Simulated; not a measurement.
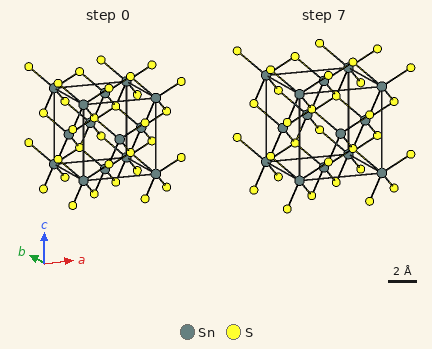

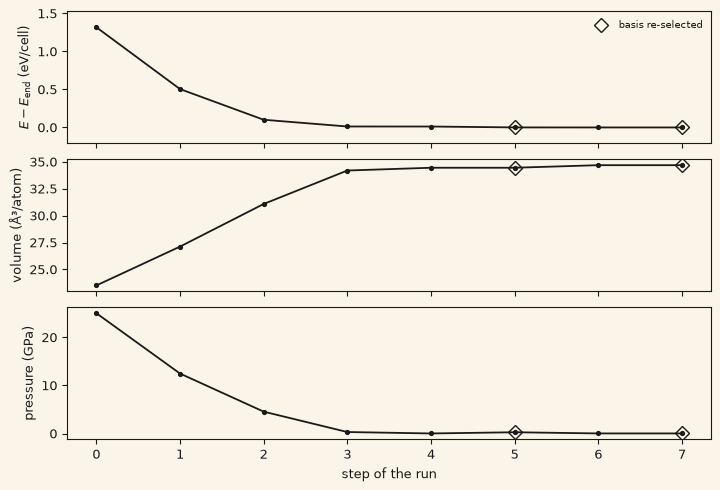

First and last geometry of a relaxation of a crystal of SnS (a generated structure, set up in F-43m), with the history of the run. The picture is a ball-and-stick view of the conventional cell (4 times the calculation's cell), seen slightly off an axis. Lengths and directions refer to the drawn axes.

Case: cell and atoms relaxed from a first guess.

Computed with DFT, PBE, PAW with the program's default frozen-core files, scalar-relativistic.

The input:
```yaml
crystal:
  lattice:
    - [0.0, 2.8648392049, 2.8648392049]
    - [2.8648392049, 0.0, 2.8648392049]
    - [2.8648392049, 2.8648392049, 0.0]
  atoms:
    - { symbol: Sn, position: [0.0, 0.0, 0.0] }
    - { symbol: S, position: [0.25, 0.25, 0.25] }
kpoints:
  mp_grid: { grid: [10, 10, 10] }
scf:
  occupations: { method: fermi_dirac, width: 0.08 }
hamiltonian:
  xc: pbe
  pseudopotentials: { kind: paw }
output:
  forces: true
  stress: true
relax:
  f_tol: 0.005
  max_steps: 80
  cell: {}
```

Read the history and describe the run.

Answer. It converged. After 5 accepted moves (7 points after the start) the energy has fallen by 1.319 eV per cell of the calculation. All forces vanish by symmetry, so only the cell relaxes. The pressure goes from 25.02 to 0.03 GPa. The SCF was repeated twice at an unchanged geometry on a basis and grid sized afresh for the cell, which shifted the energy by 11.8 meV per cell of the calculation at most. No atom moves by more than 0.005 Å relative to the cell. Cell: a = b = c 5.730 → 6.523 Å (+13.8 %). Volume +47.5 %. Some distances before and after: Sn1–S2 2.481 → 2.824 Å. The space group stays F-43m (No. 216).

Cost: the run behind this (2 atoms in its input) took 26 s (wall time) on one thread (processor not recorded). The program was a development build.
